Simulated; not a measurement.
# LuSeF: what the fields show

```
Lu Se F
1.0
     3.93439    0.00000    0.00000
     0.00000    4.03875    0.00000
     0.00000    0.00000    8.82750
Lu Se F
2 2 2
Direct
  0.50000 0.00000 0.84232
  0.00000 0.50000 0.15768
  0.00000 0.00000 0.65818
  0.50000 0.50000 0.34182
  0.50000 0.50000 0.95148
  0.00000 0.00000 0.04852
```

Space group Pmmn; a cell that goes back to a database of computed crystals (as listed there, or changed since), not necessarily the ambient phase; started from the AlClO-59 prototype, which need not be the ambient phase.

Theory: DFT, r2SCAN+rVV10, plane waves, PAW.

The density is the valence pseudo-density of a PAW calculation; it isn't the true density close to the nuclei.

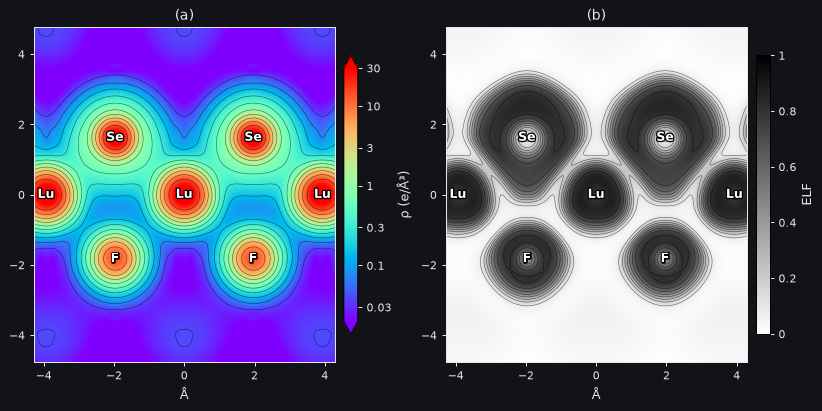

Figure 1. (a) valence electron density; (b) electron localisation function on the (010) plane of the conventional cell.

Q: Read the bonding off the picture.

A: The section cuts through Lu, Se and F sites. Lu–Se (2.55 Å): the density is about 0.49 e/Å³ at the midpoint; the ELF is about 0.40 at the midpoint. Between the atoms the lowest density in this plane is 0.005 e/Å³. The features right at Lu lie inside the PAW spheres, where the map follows smoothed inner orbitals and isn't to be read closely.

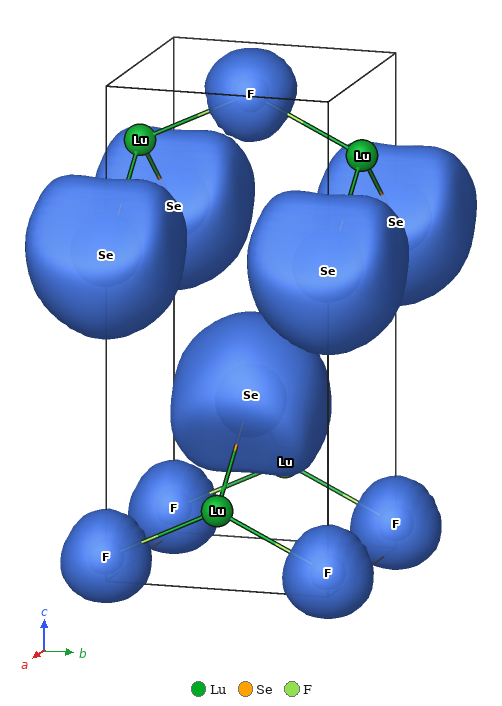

Figure 2. Isosurface of the ELF at 0.7 (blue), seen slightly off an axis. Core shells and regions of very low density are left out. Sticks mark near contacts.

Q: Describe the localisation domains.

A: At this value the surface marks out two regions wrapped around F (the valence shell of each) and two regions wrapped around Se (the valence shell of each), counted in one cell of 6 atoms. Regions shared between cells count once. Along the contacts the grid gives the following. Lu–F (2.24 Å): the ELF peaks at about 0.80 in the valence shell of F, 0.6 Å from its nucleus, and drops to about 0.05 between the two atoms; no localised pair shows between them.

Q: Does the calculation give a band gap?

A: It is gapped, with a Kohn–Sham gap of 1.8 eV at the computed k-points (the band edges may lie off the mesh, which would make the gap smaller).

Run time: the r2SCAN+rVV10 single point behind this (6 atoms in its input) needed 2.4 min on 2 threads of AMD EPYC (Zen 3), with a peak memory of 1.1 GiB. Launch command: `dft run input.yaml --threads 2 --pin off --max-ram 2211MiB --backend cpu --events-out ev --progress --plain --runs-dir out`. The host was shared with other jobs. The program was a development build.
